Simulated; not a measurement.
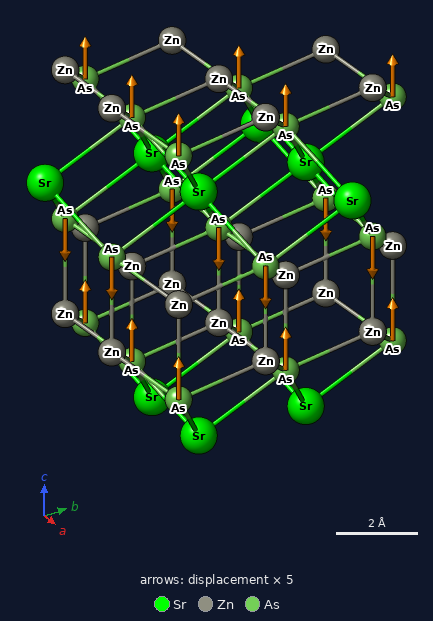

This is a relaxation of crystalline SrZn$_{2}$As$_{2}$ (built on the CaAl2Si2 type type). The starting structure is drawn; orange arrows show the displacements (the part carried along by the change of the cell is left out), 5 times their true length.

The picture is a ball-and-stick view of the atoms within 5.8 Å of the atom that moves most (axes of the cell of the calculation), seen slightly off an axis.

Computed with an electronic-structure code, DFT, PBE, plane waves, PAW.

Input file:
```yaml
crystal:
  lattice:
    - [3.90346452, 0.0, 0.0]
    - [-1.95173226, 3.3804994371, 0.0]
    - [0.0, 0.0, 6.245543232]
  atoms:
    - { symbol: Sr, position: [0.0, 0.0, 0.0] }
    - { symbol: Zn, position: [0.3333333333, 0.6666666667, 0.63] }
    - { symbol: Zn, position: [0.6666666667, 0.3333333333, 0.37] }
    - { symbol: As, position: [0.3333333333, 0.6666666667, 0.24] }
    - { symbol: As, position: [0.6666666667, 0.3333333333, 0.76] }
kpoints:
  mp_grid: { grid: [12, 12, 4] }
hamiltonian:
  xc: pbe
scf:
  occupations: { method: fermi_dirac, width: 0.02 }
relax:
  f_tol: 0.005
  cell: {}
```

Launched with:
```bash
dft run input.yaml --threads 4 --pin off --max-ram 7372MiB --backend cpu --events-out ev --progress --plain --runs-dir out
```

Q: Atoms of which element are displaced furthest, and by how much?

A: Arsenic: up to 0.22 Å, against 0.00 Å for zinc.

Q: What happened in the run?

A: Over 9 accepted moves (11 points after the start) the energy falls by 581 meV per atom. The largest force component goes from 1.3 to 0.0019 eV/Å. Pressure: 35.41 GPa at the start and −0.01 GPa at the end. At 2 points the geometry stayed and the basis and grid were re-selected for the new cell (energy shift of 10.3 meV per atom at most each time). The largest moves relative to the cell, 0.22 Å, are those of As4 and As5. As5 goes along −c. Zn and Sr stay in place. The volume changes by +39.2 %, with a = b 3.903 → 4.257 Å (+9.0 %), c 6.246 → 7.309 Å (+17.0 %). Some distances before and after: Sr1–As4 2.707 → 3.155 Å, Zn2–As4 2.436 → 2.623 Å, Zn2–As5 2.395 → 2.564 Å. Bond angles that change, for instance: As4–Sr1–As4 92.3° → 84.9°, As4–Sr1–As5 87.7° → 95.1°, As4–Zn2–As5 109.8° → 106.5°. The space group stays P-3m1 (No. 164). The run took 68 s on 4 threads of AMD EPYC 7R43 64-Core Processor (Zen 3) (shared host), peak memory 0.67 GiB.
